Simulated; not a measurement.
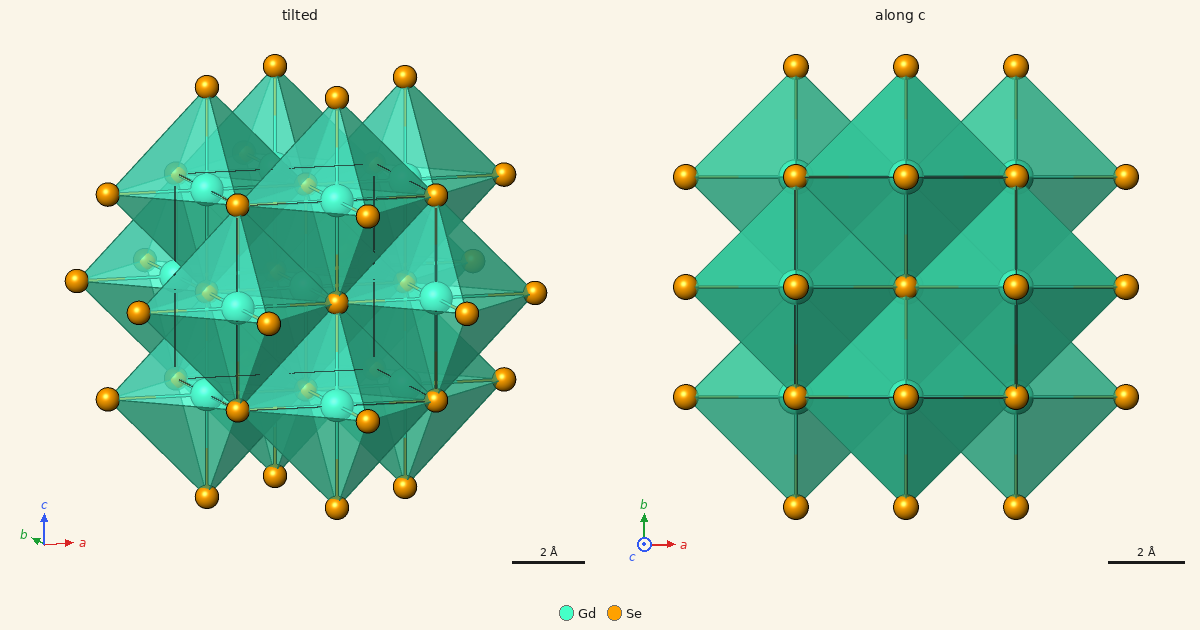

Polyhedral representation of a periodic structure, projected slightly off an axis and along the c axis. The frame is the conventional unit cell; atoms at its boundary are shown with their periodic copies. A few atoms beyond the faces are included.

GdSe, rock salt (NaCl type), space group Fm-3m (No. 225), a = 5.845 Å, b = 5.845 Å, c = 5.845 Å, α = 90.00°, β = 90.00°, γ = 90.00°. Origin of the cell: a structure type known for this compound. Earlier steps of the study may have refined or changed the cell and positions. It went into a calculation with the program.

This one geometry was computed with an electronic-structure code (DFT, plane waves, PAW) at four levels of theory: PBE+U (U_eff = 7.00 eV on Gd f), PBE+U with spin-orbit coupling (U_eff = 6.00 eV on Gd f), PBE+U (U_eff = 6.00 eV on Gd f) and PBE+U (U_eff = 3.00 eV on Gd f).

Question: How does the band gap change with the level of theory?

Answer: All levels give a metal.

Question: Collect the results in a table.

Answer:
| level | cutoff (eV) | k-mesh of the run's cell | gap (eV) | pressure (GPa) | absolute moment (μB/atom) |
| --- | --- | --- | --- | --- | --- |
| PBE+U (U_eff = 7.00 eV on Gd f) | 420 | 8×8×4 | metal | 0.1 | 3.71 |
| PBE+U with spin-orbit coupling (U_eff = 6.00 eV on Gd f) | 420 | 8×8×4 | metal | -0.1 | 3.68 |
| PBE+U (U_eff = 6.00 eV on Gd f) | 420 | 8×8×4 | metal | 0.0 | 3.71 |
| PBE+U (U_eff = 3.00 eV on Gd f) | 420 | 8×8×4 | metal | -0.2 | 3.66 |

Gaps are taken on the k-mesh or band path of each run.

Time and hardware: 4 timed runs behind this (inputs of 4 atoms) took 26 s to 2.3 min of wall time each, on 2 threads of Arm Neoverse N1 or Arm Neoverse V2. For example: PBE+U single point (2 runs), 26 to 32 s each; PBE+U single point with spin-orbit coupling, 2.3 min. Each time covers all that its run computed. The hosts were shared with other jobs. The program was a development build.
